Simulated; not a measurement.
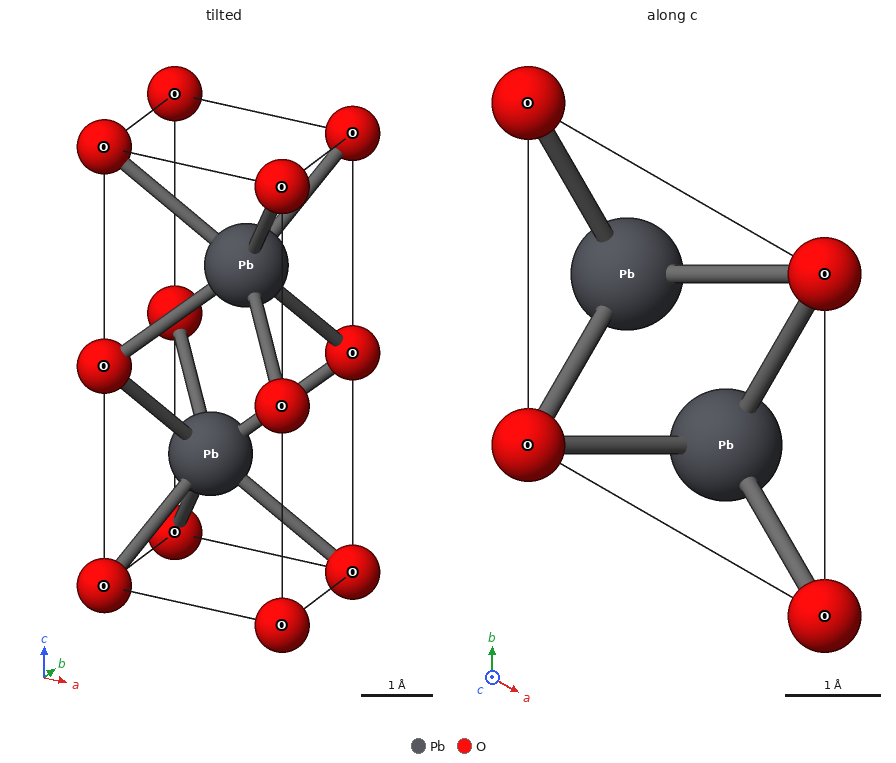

This ball-and-stick model is shown slightly off an axis and along the c axis. The frame is the conventional unit cell; atoms at its boundary are shown with their periodic copies.

PbO, anti-NiAs type, space group P6_3/mmc (No. 194), a = 3.618 Å, b = 3.618 Å, c = 6.352 Å, α = 90.00°, β = 90.00°, γ = 120.00°. Origin of the cell: a structure type filled with these elements by a generator (whether the compound takes this form wasn't checked). Earlier steps of the study, as a rule a relaxation of our own, may have changed the cell and positions, so they can lie some per cent off the listed ones. The program was used for an electronic-structure calculation on it.

This one geometry was computed with an electronic-structure code (DFT, plane waves, PAW) at four levels of theory: PBEsol, r2SCAN, LDA and PBE with spin-orbit coupling.

> Which level gives the highest pressure at this volume, and what does that say about its equilibrium volume?

Highest: PBE with spin-orbit coupling (-0.3 GPa), which points to the largest equilibrium volume. Lowest, with the smallest volume: LDA (-7.5 GPa). Levels within 0.5 GPa of each other can't be told apart.

> How does the band gap change with the level of theory?

PBEsol: a gap of 0.12 eV on the k-mesh; PBE with spin-orbit coupling: a gap of 0.14 eV on the k-mesh; LDA: a gap of 0.15 eV on the k-mesh; r2SCAN: a gap of 0.31 eV on the k-mesh.

> Collect the results in a table.

| level | cutoff (eV) | k-mesh of the run's cell | gap (eV) | pressure (GPa) |
| --- | --- | --- | --- | --- |
| PBEsol | 420 | 10×10×6 | 0.12 | -4.5 |
| r2SCAN | 500 | 10×10×6 | 0.31 | -2.8 |
| LDA | 420 | 10×10×6 | 0.15 | -7.5 |
| PBE with spin-orbit coupling | 420 | 10×10×6 | 0.14 | -0.3 |

Gaps are taken on the k-mesh, the band path or extra points of each run.

Wall-clock times with 4 atoms in the input: LDA single point, 2.6 s; PBEsol single point, 2.7 s; r2SCAN single point, 7.4 s; PBE single point with spin-orbit coupling, 25 s. They ran on 2 threads of Arm Neoverse V2. Launch command: `dft run input.yaml --threads 2 --pin off --max-ram 2662MiB --backend cpu --events-out ev --progress --plain --runs-dir out`. This isn't a like-for-like benchmark. The hosts were shared, and the program was a development build.
